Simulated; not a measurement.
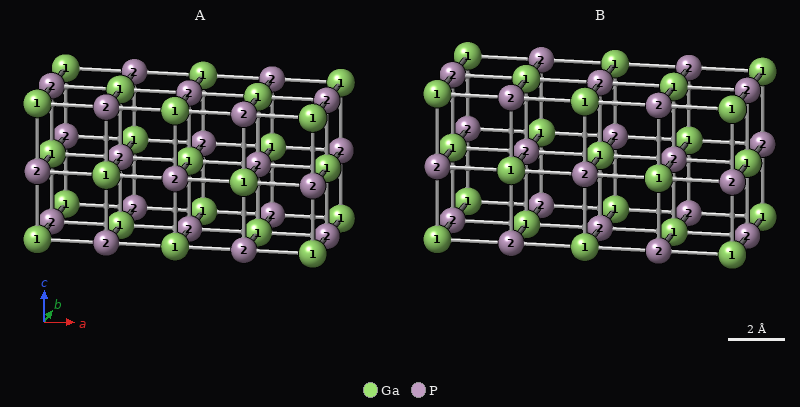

Two geometries of crystalline GaP (built on the LiH-225 type type), drawn at one scale. One is the start of a relaxation, the other its converged end. Style: ball-and-stick. Shown: the conventional cell (4 times the calculation's cell), repeated 2 × 1 × 1 with one cell outlined, slightly off an axis. Lengths and directions refer to the drawn axes.

All numbers below come from an electronic-structure code, DFT, PBEsol, plane waves, PAW. (plane-wave cutoff 420 eV; k-point mesh 6 × 6 × 6; occupations fermi dirac; smearing width 0.03 eV; no spin polarisation; cell and atoms relaxed; force threshold 0.01 eV/Å; at most 120 steps)

**Which of the two is the end point?**

Structure A is the relaxed one. No atom moves by more than 0.005 Å relative to the cell. The volume changes by −18.7 %, with a = b = c 5.452 → 5.089 Å (−6.7 %). Near-neighbour distances that change, for instance: Ga1–P2 2.726 → 2.544 Å. The space group stays Fm-3m (No. 225). Over 4 accepted moves (5 points after the start) the energy falls by 184 meV per atom. All forces vanish by symmetry, so only the cell relaxes. The pressure goes from −12.57 to −0.01 GPa. At 1 point the geometry stayed and the basis and grid were re-selected for the new cell (energy shift of 0.7 meV per atom at most each time). The run took 1.8 s on 2 threads of AMD EPYC 7R13 Processor (Zen 3), with other jobs on the host, peak memory 0.51 GiB.
